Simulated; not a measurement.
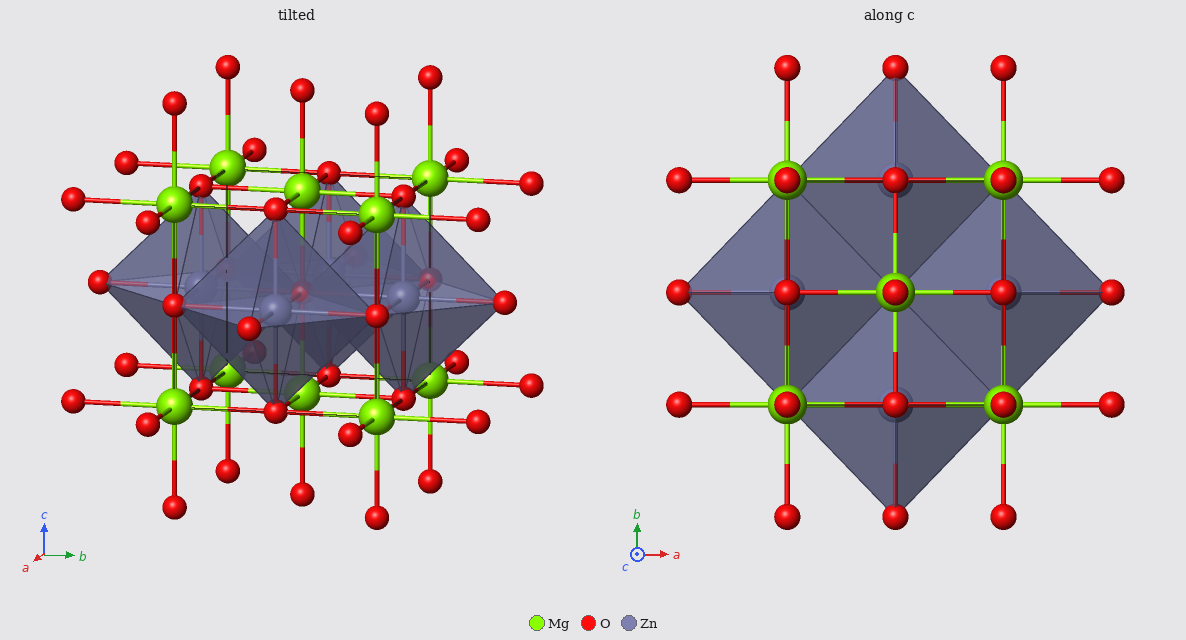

Shown here is a polyhedral view of the crystal, taken slightly off an axis and along the c axis. Atoms at the boundary of the conventional unit cell (the box) are drawn once for each face, edge or corner they touch. A few atoms beyond the faces are included.

MgZnO2, space group Cmmm (No. 65), a = 4.162 Å, b = 4.321 Å, c = 4.234 Å, α = 90.00°, β = 90.00°, γ = 90.00°. The structure was taken from a structure type filled with these elements by a generator (whether the compound takes this form wasn't checked). The cell was then strained or its atoms displaced on purpose. It was the input of a calculation with the program.

This one geometry was computed with an electronic-structure code (DFT, plane waves, PAW) at three levels of theory: PBE, HSE06 and r2SCAN. It was relaxed with r2SCAN and then strained.

Q: Which level gives the highest pressure at this volume, and what does that say about its equilibrium volume?

A: Highest: PBE (7.1 GPa), which points to the largest equilibrium volume. Lowest, with the smallest volume: HSE06 (0.6 GPa) and r2SCAN (0.4 GPa). Levels within 0.5 GPa of each other can't be told apart.

Q: How does the band gap change with the level of theory?

A: PBE: a gap of 1.61 eV, indirect; r2SCAN: a gap of 2.27 eV, indirect; HSE06: a gap of 3.44 eV, indirect.

Q: Collect the results in a table.

A:
| level | cutoff (eV) | k-mesh of the run's cell | gap (eV) | pressure (GPa) |
| --- | --- | --- | --- | --- |
| PBE | 420 | 8×8×6 | 1.61 | 7.1 |
| HSE06 | 420 | 6×6×4 | 3.44 | 0.6 |
| r2SCAN | 500 | 8×8×6 | 2.27 | 0.4 |

Gaps are taken on the k-mesh or band path of each run.

Wall-clock times with 4 atoms in the input: PBE single point, 1.5 s; r2SCAN single point, 3.1 s; HSE06 single point, 34 s. They ran on 4 threads (processor not recorded). Launch command: `dft run input.yaml --threads 4 --pin off --max-ram 3686MiB --backend cpu --events-out ev --progress --plain --runs-dir out`. This isn't a like-for-like benchmark. The program was a development build.
